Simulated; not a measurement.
## Electronic structure of Ta5N in real space

Input

```
crystal:
  lattice:
    - [6.3871221063, 0.0, 0.0]
    - [0.0, 6.3871221063, 0.0]
    - [0.0, 0.0, 3.7902967942]
  atoms:
    - { symbol: Ta, position: [0.2970372469, 0.2970372469, 0.5] }
    - { symbol: Ta, position: [0.7029627531, 0.7029627531, 0.5] }
    - { symbol: Ta, position: [0.7029627531, 0.2970372469, 0.5] }
    - { symbol: Ta, position: [0.2970372469, 0.7029627531, 0.5] }
    - { symbol: Ta, position: [0.0, 0.0, 0.5] }
    - { symbol: "N", position: [0.0, 0.0, 0.0] }
basis:
  ecutwfc: 420
kpoints:
  mp_grid: { grid: [6, 6, 10] }
hamiltonian:
  xc: pbe
scf:
  occupations: { method: gaussian, width: 0.1 }
output:
  forces: true
  stress: true
  eigenvalues: true
  write_density: true
  write_potential: true
  elf: true
  volumetric_format: npy
relax:
  adjacent_minimum: "off"
  f_tol: 0.01
  max_steps: 80
  cell: { stress_tol: 0.05 }
```

Run with:

```sh
dft run input.yaml --threads 1 --pin off --max-ram 2560MiB --backend cpu --events-out ev --progress --plain --runs-dir out
```

Below, planes, directions and counts refer to the conventional cell (a = 6.40 Å, b = 6.40 Å, c = 3.79 Å, α = 90.00°, β = 90.00°, γ = 90.00°).

The fields are those of the run's last geometry, not of the input's.

Space group P4/mmm; a structure generated by program, which may or may not match a known phase.

Method: DFT PBE, scalar-relativistic, plane waves, PAW.

The density is the valence pseudo-density of a PAW calculation; it isn't the true density close to the nuclei.

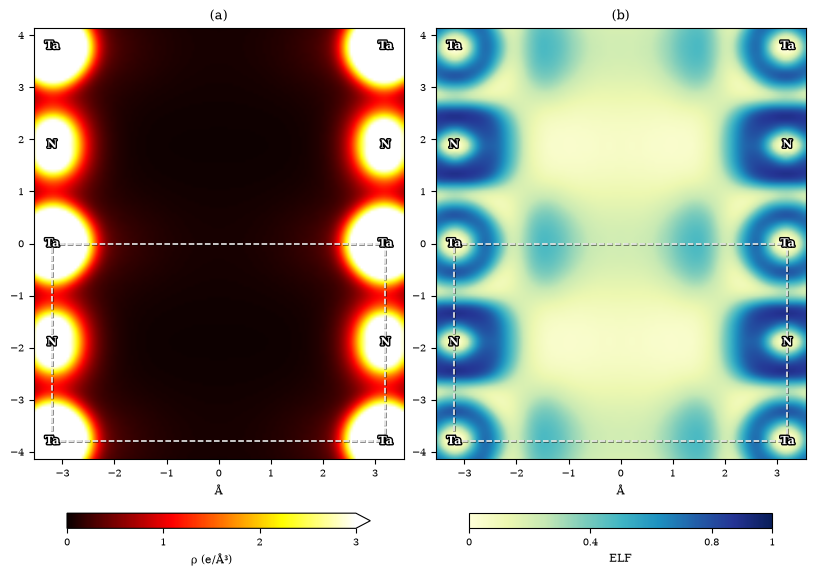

Figure 1. (a) valence electron density; (b) electron localisation function on the (100) plane of the conventional cell.

Question: Read the bonding off the picture.

Answer: The section cuts through Ta and N sites.
Ta–N (1.90 Å): ρ at the midpoint is about 1.2 e/Å³; the ELF peaks at about 0.90 in the valence shell of N, 0.5 Å from its nucleus, and drops to about 0.30 between the two atoms: no localised pair shows between them.
Between the atoms the lowest density in this plane is 0.02 e/Å³.
The features right at Ta lie inside the PAW spheres, where the map follows smoothed inner orbitals and isn't to be read closely.

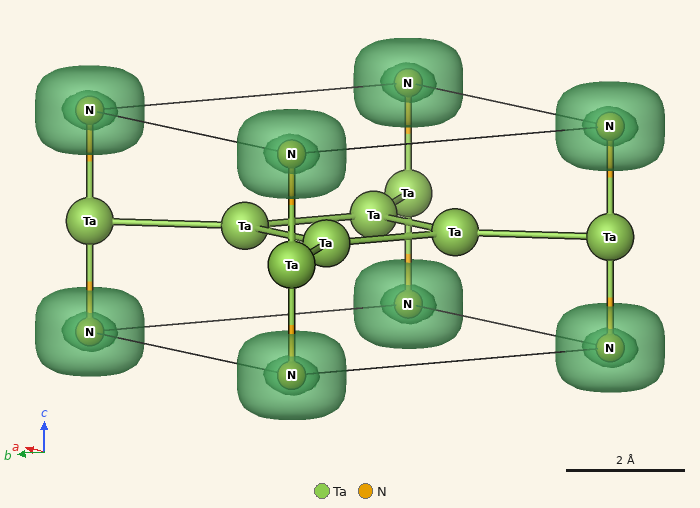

Figure 2. Isosurface of the electron localisation function at 0.65 (green), seen at an oblique angle. Only the valence region is drawn (cores and ρ < 0.01 e/Å³ removed). Sticks mark near contacts.

Question: Describe the localisation domains.

Answer: The surface consists of one region wrapped around N (its valence shell), counted in one cell of 6 atoms. Any copies at cell faces, edges or corners count once. Profiles from the grid: Ta–Ta (2.59 Å): the ELF is about 0.45 at the midpoint.

Question: Metal or insulator at this level of theory?

Answer: It has no gap at the Fermi level in this calculation; for some compounds with open d or f shells that is a failure of the functional, or of the magnetic order tried, and not a property.

Cost: the PBE cell relaxation behind this (6 atoms in its input) took 28 s on one thread of AMD EPYC 9R45 (Zen 5), with a peak memory of 0.62 GiB. The host was shared with other jobs. The program was a development build.
